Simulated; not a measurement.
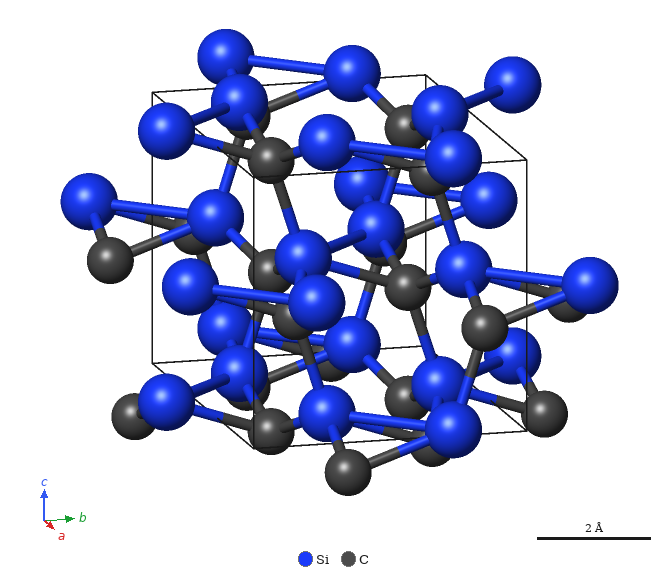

The crystal in a ball-and-stick representation, seen slightly off an axis. The parallelepiped is the conventional unit cell. The first bonded neighbours in the surrounding cells are also shown. Cell: a = 6.77 Å, b = 5.04 Å, c = 4.95 Å, α = 90.00°, β = 90.00°, γ = 90.00°.

It goes back to a structure type filled with these elements by a generator (whether the compound takes this form wasn't checked). Earlier steps of the study may have refined or changed the cell and positions. A calculation with the program used it as input.

**Notes on the structure:**

The stoichiometry is SiC. Space group Aea2 (No. 41), lattice base-centred orthorhombic. One cell contains 8 Si, 8 C, 16 atoms in all. Coordination numbers from the bonds drawn: Si 5 and C 4.

All computed values are from the program, DFT PBE, scalar-relativistic, plane waves, PAW. Settings: a basis cut at 420 eV, k-points about 0.18 Å⁻¹ apart, Gaussian smearing of 0.1 eV, no spin polarisation.

**Is the electronic structure metallic or gapped?**

No gap: in this calculation bands cross the Fermi level.

**What net charge does each kind of atom have (Bader)?**

Si +2.68 e; C -2.68 e.

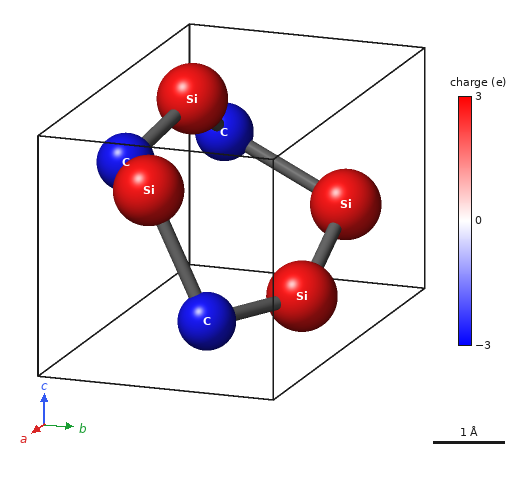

The atoms coloured by those charges. The run's cell of 8 atoms is drawn, so axes and origin can differ from the first picture.

**Is the structure in equilibrium?**

Yes. All forces vanish to within 0.01 eV/Å. The pressure is 0.0 GPa, close to zero.

The PBE single point behind this (8 atoms in its input) took 3.4 min of wall time on one thread of Arm Neoverse V2, with a peak memory of 0.63 GiB. Launch command: `dft run input.yaml --threads 1 --pin off --max-ram 2560MiB --backend cpu --events-out ev --progress --plain --runs-dir out`. The host was shared with other jobs. The program was a development build.
